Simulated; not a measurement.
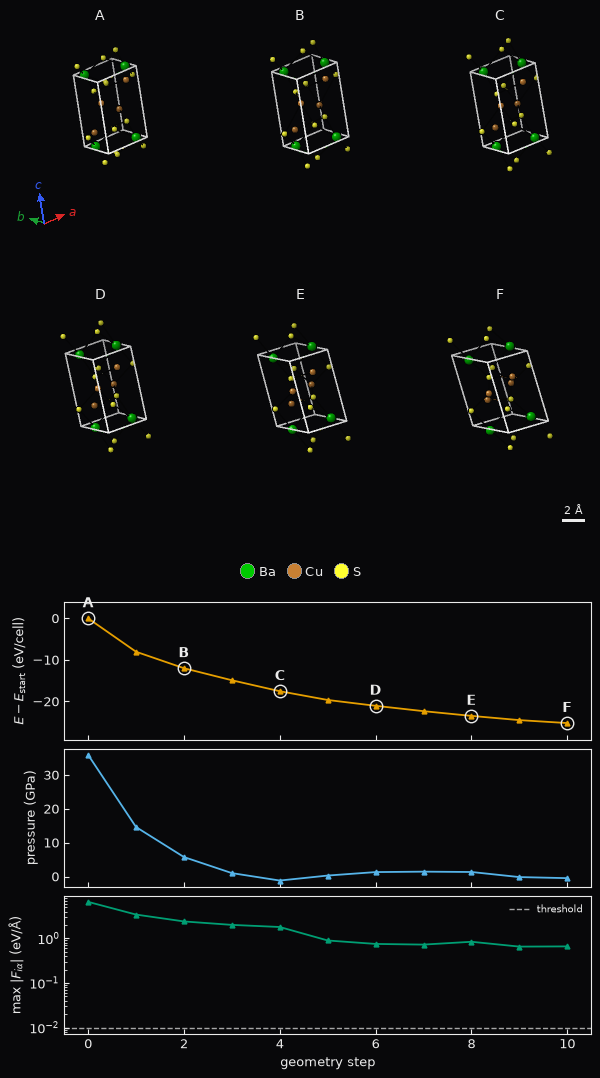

Frames of a relaxation of solid BaCu2S2 (built on the NbSe2Cl2-2 type type), marked on the history of the run. Style: ball-and-stick. Shown: the cell of the calculation, slightly off an axis.

Method: DFT, PBEsol, plane waves, PAW.

The input:
```yaml
crystal:
  lattice:
    - [5.8541583, 0.0, 0.0]
    - [2.92115865, 5.25638471, 0.0]
    - [2.46576307, 1.81879607, 6.25894727]
  atoms:
    - { symbol: Ba, position: [0.87171492, 0.25729411, 3.304e-05] }
    - { symbol: Ba, position: [0.12828508, 0.74270589, 0.99996696] }
    - { symbol: Cu, position: [0.9259814, 0.88897452, 0.31994081] }
    - { symbol: Cu, position: [0.0740186, 0.11102548, 0.68005919] }
    - { symbol: Cu, position: [0.73074947, 0.04773805, 0.86103423] }
    - { symbol: Cu, position: [0.26925053, 0.95226195, 0.13896577] }
    - { symbol: S, position: [0.84789437, 0.50810495, 0.20782276] }
    - { symbol: S, position: [0.15210563, 0.49189505, 0.79217724] }
    - { symbol: S, position: [0.42863205, 0.348871, 0.20862704] }
    - { symbol: S, position: [0.57136795, 0.651129, 0.79137296] }
kpoints:
  mp_grid: { grid: [4, 4, 4] }
hamiltonian:
  xc: pbesol
scf:
  occupations: { method: fermi_dirac, width: 0.03 }
relax:
  f_tol: 0.01
  cell: {}
  max_steps: 120
output:
  write_density: true
  write_potential: true
  elf: true
  volumetric_format: npy
```

Command:
```bash
dft run input.yaml --threads 4 --pin off --max-ram 4608MiB --backend cpu --events-out ev --progress --plain --runs-dir out
```

What happens along the run?

Answer. The run was cut off at its time limit before the relaxation converged, so the last structure is only a point on the way. The energy falls by 25.200 eV per cell of the calculation in 10 geometry steps. Largest force component: 6.6 eV/Å at the start, 0.66 eV/Å at the end. Pressure: 35.94 GPa at the start and −0.47 GPa at the end. The largest moves relative to the cell, 1.34 Å, are those of Cu5 and Cu6. Cu6 goes along [2 −2 3]. Largest moves by element: Cu 1.34 Å, S 1.20 Å, Ba 0.49 Å. The drawn cell changes as follows: a 5.854 → 5.340 Å (−8.8 %), b 6.014 → 6.446 Å (+7.2 %), c 6.969 → 7.030 Å (+0.9 %), α 66.4° → 64.3°, β 69.3° → 81.2°, γ 60.9° → 75.5°; the volume changes by +9.4 %. Among the contacts that change: S7–S8 2.824 → 5.000 Å, S9–S10 2.826 → 4.767 Å, Cu3–Cu4 4.140 → 2.305 Å, Ba1–S9 4.334 → 2.915 Å. New near contacts form: Ba1–S9 (4.33 → 2.92 Å), Ba2–S10 (4.33 → 2.92 Å), Cu3–Cu4 (4.14 → 2.31 Å), Cu3–S10 (3.38 → 2.25 Å). Near contacts open: Cu3–Cu6 (2.08 → 2.76 Å), Cu4–Cu5 (2.08 → 2.76 Å). Bond angles that change, for instance: S7–Ba2–S8 72.1° → 107.9°, Ba1–S8–Ba2 107.9° → 72.1°, S9–Ba2–S10 72.0° → 99.8°. The space group stays P-1 (No. 2). The run took 5.7 min on 4 threads of Intel(R) Xeon(R) Processor @ 2.50GHz (Skylake/Cascade Lake), with other jobs on the host, peak memory 0.94 GiB. From step 0 to 2: S atoms move most (0.40 Å), volume +12.9 %, energy −12.000 eV per cell of the calculation. From step 2 to 4: S atoms move most (0.40 Å), volume −1.6 %, energy −5.532 eV per cell of the calculation. From step 4 to 6: Cu atoms move most (0.35 Å), volume −3.6 %, energy −3.513 eV per cell of the calculation. From step 6 to 8: Cu atoms move most (0.39 Å), volume +1.9 %, energy −2.426 eV per cell of the calculation. From step 8 to 10: Cu atoms move most (0.34 Å), volume +0.3 %, energy −1.729 eV per cell of the calculation.
